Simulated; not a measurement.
FeNi$_{2}$

Input

```
crystal:
  lattice:
    - [0.0, 2.7067593107, 2.7067593107]
    - [2.7067593107, 0.0, 2.7067593107]
    - [2.7067593107, 2.7067593107, 0.0]
  atoms:
    - { symbol: Fe, position: [0.0, 0.0, 0.0], spin: 2.98 }
    - { symbol: Ni, position: [0.25, 0.25, 0.25], spin: 0.84 }
    - { symbol: Ni, position: [0.75, 0.75, 0.75], spin: 0.84 }
basis:
  ecutwfc: 420
kpoints:
  mp_grid: { grid: [14, 14, 14] }
hamiltonian:
  xc: pbe
scf:
  occupations: { method: gaussian, width: 0.1 }
output:
  forces: true
  stress: true
  eigenvalues: true
  populations: true
  write_density: true
  write_potential: true
  elf: true
  volumetric_format: npy
magnetization:
  spin_polarized: true
relax:
  adjacent_minimum: "off"
  f_tol: 0.01
  max_steps: 80
  cell: { stress_tol: 0.05 }
```

Launched as:

```sh
dft run input.yaml --threads 1 --pin off --max-ram 2560MiB --backend cpu --events-out ev --progress --plain --runs-dir out
```

Below, planes, directions and counts refer to the conventional cell (a = 5.41 Å, b = 5.41 Å, c = 5.41 Å, α = 90.00°, β = 90.00°, γ = 90.00°).

The fields are those of the run's last geometry, not of the input's.

Space group Fm-3m; a structure generated by program, which may or may not match a known phase; spin-polarised.

All numbers below come from an electronic-structure code, DFT PBE, scalar-relativistic, plane waves, PAW.

The density is the valence pseudo-density of a PAW calculation; it isn't the true density close to the nuclei.

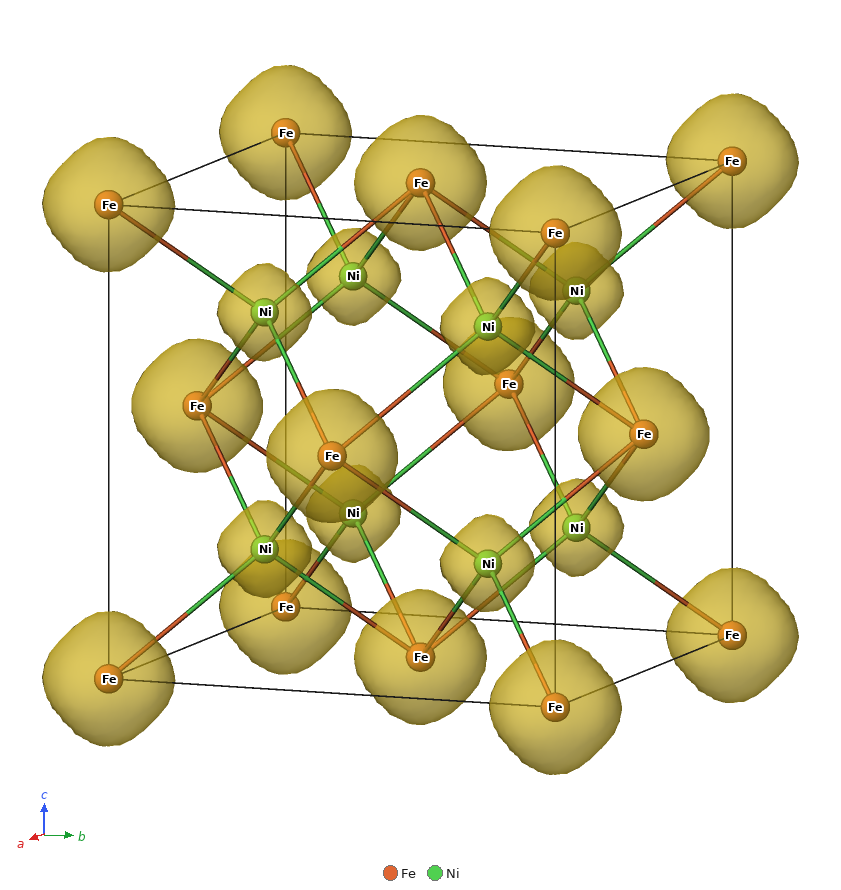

Figure 1. Isosurface of the magnetisation density (up minus down) at +0.4 e/Å³ (yellow), seen slightly off an axis. Sticks mark near contacts.

Which atoms carry the moments, and with what signs?

The largest spin moments sit on Fe: +2.7 μB (×4); Ni: +0.8 μB (×8) in one cell of 12 atoms: parallel main moments (a ferromagnetic arrangement) in this solution. The cell of the calculation (3 atoms) carries 4.1 μB of net spin moment.

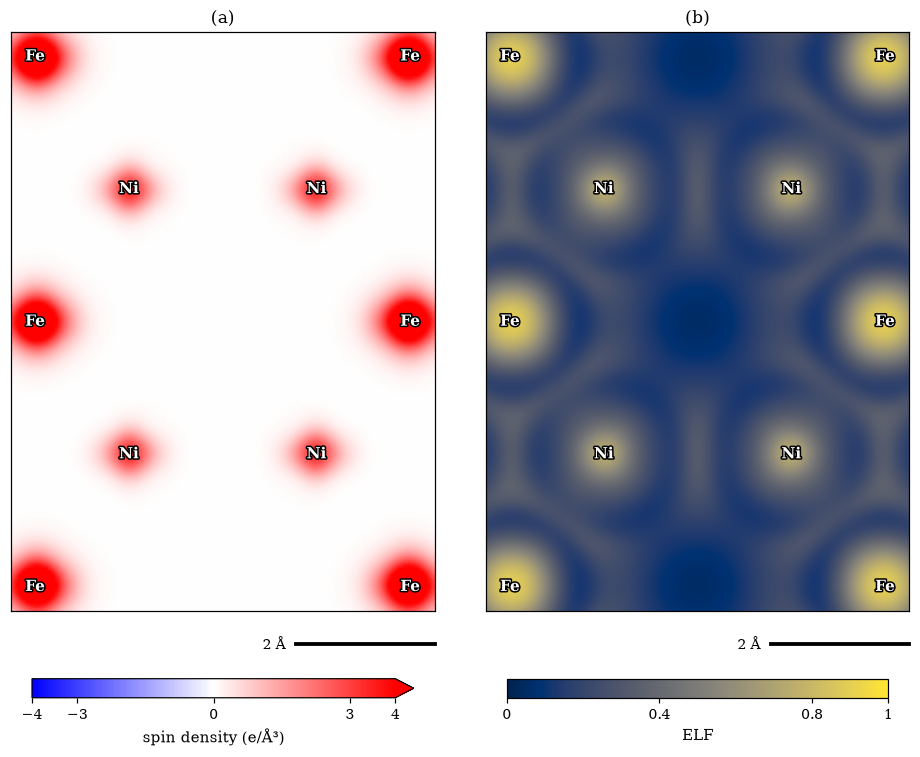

Figure 2. (a) magnetisation density (up minus down); (b) ELF on the (110) plane of the conventional cell.

What does the map show?

- The plane passes through Fe and Ni nuclei.
- Fe–Ni (2.34 Å): the ELF is about 0.25 at the midpoint (no shared electron pair shows on this line).
- The features right at Fe and Ni lie inside the PAW spheres, where the map follows smoothed inner orbitals and isn't to be read closely.

Does the calculation make it a metal, or give it a gap?

It is metallic or semimetallic at this level of theory: no gap opens.

Timing: the PBE cell relaxation behind this (3 atoms in its input) needed 57 s of wall time on one thread of Arm Neoverse V2, with a peak memory of 0.5 GiB. The host was shared, and the program was a development build.
